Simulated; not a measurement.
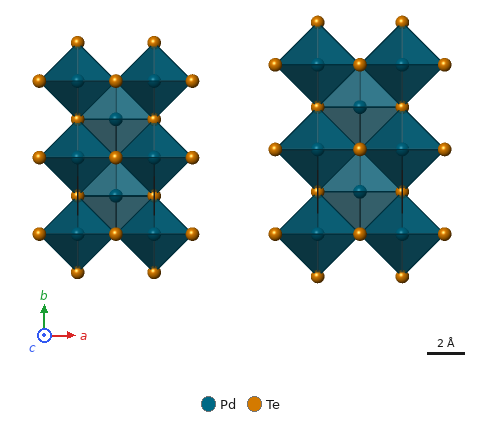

Two geometries of solid TePd (a generated structure, set up in F-43m), drawn at one scale. One is the start of a relaxation, the other its converged end. Style: polyhedral. Shown: the cell of the calculation, repeated 1 × 2 × 1 with one cell outlined, along the c axis.

Theory: DFT, PAW plane waves, PBE+U. (plane-wave cutoff 420 eV; k-point mesh 5 × 5 × 4; occupations fermi dirac; smearing width 0.0199 eV; collinear spin; U = 1.11 eV on Pd d; cell and atoms relaxed; force threshold 0.03 eV/Å; at most 40 steps)

**Which of the two is the end point?**

The left one is the relaxed one. The start is a swapped structure (blende). No atom moves by more than 0.005 Å relative to the cell. The volume changes by −22.3 %, with a = b 4.645 → 4.199 Å (−9.6 %), c 6.569 → 6.249 Å (−4.9 %). Near-neighbour distances that change, for instance: Pd–Te 2.844 → 2.617 Å. Bond angles that change, for instance: Te–Pd–Te 109.5° → 106.7°, Pd–Te–Pd 109.5° → 106.7°. The space group (tolerance 0.01 Å) goes from F-43m (No. 216) to I-4m2 (No. 119). The energy falls by 1.138 eV per cell of the calculation in 5 accepted moves (6 points after the start). Pressure: −8.85 GPa at the start and 0.00 GPa at the end. The SCF was repeated once at an unchanged geometry on a basis and grid sized afresh for the cell, which shifted the energy by 6.8 meV per cell of the calculation at most. The program noted that the starting moments weren't kept.

Timing: the run behind this (4 atoms in its input) took 2.6 min (wall time) on 2 threads of Arm Neoverse V1, with a peak memory of 0.52 GiB. Command: `dft run input.yaml --threads 2 --pin off --max-ram 4096MiB --backend cpu --events-out ev --progress --plain --runs-dir out`. The host was shared, and the program was a development build.
